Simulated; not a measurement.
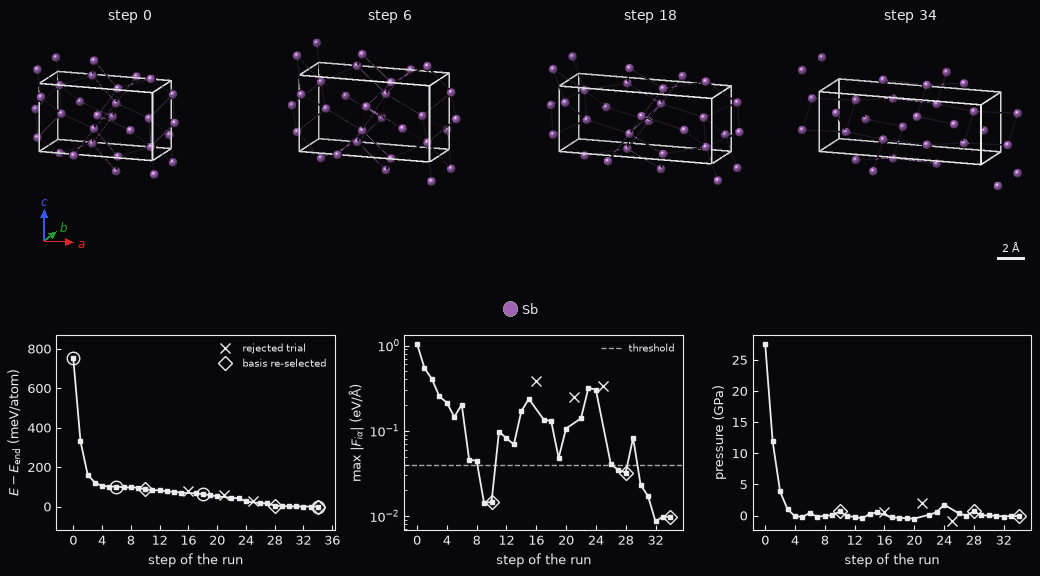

Frames of a relaxation of crystalline Sb (a generated structure, set up in Pnma) (coarse preliminary run), marked on the history of the run. The picture is a ball-and-stick view of the cell of the calculation, seen slightly off an axis.

These are results of DFT PBE, scalar-relativistic, plane waves, PAW, not measurements. Set-up: plane-wave cutoff 420 eV; k-point mesh 2 × 4 × 4; occupations gaussian; smearing width 0.1 eV; no spin polarisation; cell and atoms relaxed; force threshold 0.04 eV/Å; at most 70 steps.

What happens along the run?

Answer. Over 28 accepted moves (34 points after the start) the energy falls by 751 meV per atom. Largest force component: 1.1 eV/Å at the start, 0.0098 eV/Å at the end. Pressure: 27.62 GPa at the start and −0.07 GPa at the end. The line search rejected the trial steps at points 16, 21, 25 of the run, counted from 0. The SCF was repeated 3 times at an unchanged geometry on a basis and grid sized afresh for the cell, which shifted the energy by 11.4 meV per atom at most. The largest moves relative to the cell, 1.16 Å, are those of Sb atoms. Cell: a 8.976 → 12.817 Å (+42.8 %), b 4.153 → 4.404 Å (+6.0 %), c 5.215 → 4.584 Å (−12.1 %). Volume +33.1 %. Near-neighbour distances that change, for instance: Sb–Sb 2.791 → 4.812 Å, Sb–Sb 2.744 → 3.463 Å, Sb–Sb 2.763 → 2.969 Å, Sb–Sb 2.801 → 2.934 Å. Near contacts open: Sb–Sb (2.79 → 4.81 Å). Bond angles that change, for instance: Sb–Sb–Sb 119.8° → 94.5°, Sb–Sb–Sb 84.8° → 94.5°. The space group stays Pnma (No. 62). Cost: 13 min on 1 thread of Arm Neoverse V1 (shared host), peak memory 0.63 GiB. Energy changes below include the shifts from bases selected anew. From step 0 to 6: Sb atoms move most (0.33 Å), volume +36.4 %, energy −650 meV per atom. From step 6 to 18: Sb atoms move most (0.46 Å), volume −0.7 %, energy −37.8 meV per atom. From step 18 to 34: Sb atoms move most (0.89 Å), volume −1.7 %, energy −63.6 meV per atom.
